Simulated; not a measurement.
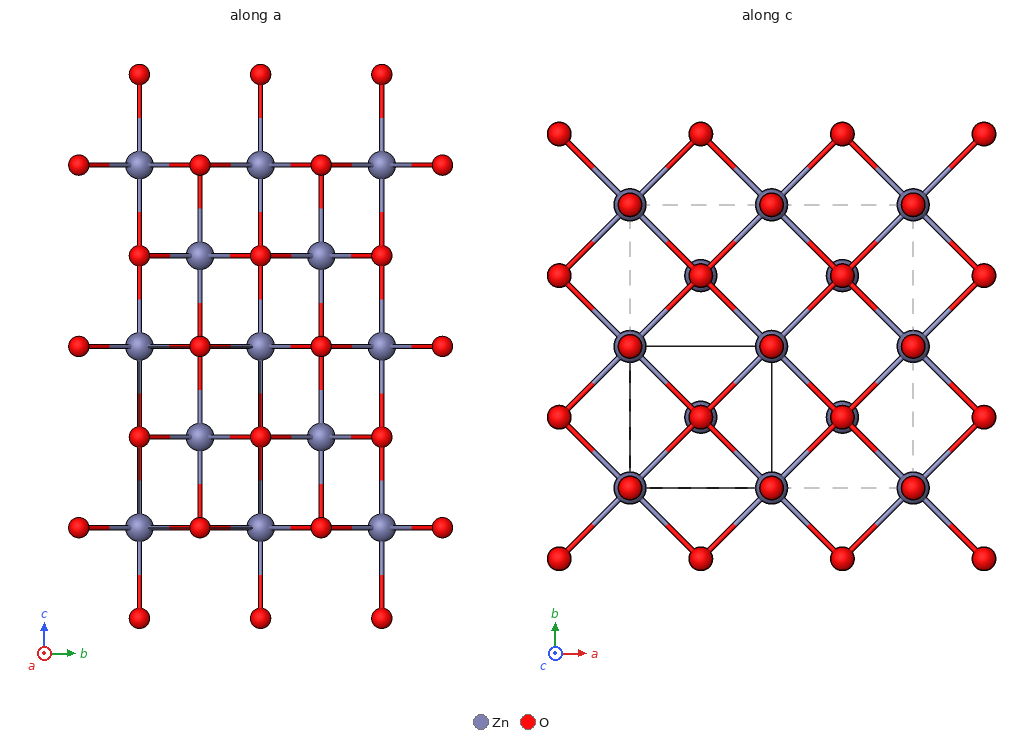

The figure gives a ball-and-stick picture of the atoms, viewed along the a axis and along the c axis. Shown are 2×2×2 repeats of the conventional unit cell, one of them outlined in solid lines. Some atoms of the next cells are drawn as well.

ZnO, space group I4/mmm (No. 139), a = 3.02 Å, b = 3.02 Å, c = 4.51 Å, α = 90.00°, β = 90.00°, γ = 90.00°.

Method used: unnamed code, DFT, HSE06, plane waves, PAW. It ran with a basis cut at 420 eV, k-points about 0.31 Å⁻¹ apart, no spin polarisation.

What is the band gap, if any?

A semiconductor at this level, with a gap of 2.28 eV, indirect; the smallest direct gap is 3.32 eV.

What pressure does the calculation give for this cell?

The computed pressure is -7.8 GPa (stretched: it would shrink). The stress isn't hydrostatic: its largest component is 9.8 GPa in size.

The structure was taken from a structure type filled with these elements by a generator (whether the compound takes this form wasn't checked). The cell was then strained or its atoms displaced on purpose. It was the input of a calculation with the program.

At this level of theory the cell isn't at rest (stretched, at -8 GPa), so its distances can differ from those at equilibrium, the more so the softer the solid.

Cost: the HSE06 single point behind this (2 atoms in its input) needed 16 s of wall time on 4 threads (processor not recorded). Command: `dft run input.yaml --threads 4 --pin off --max-ram 3686MiB --backend cpu --events-out ev --progress --plain --runs-dir out`. The program was a development build.
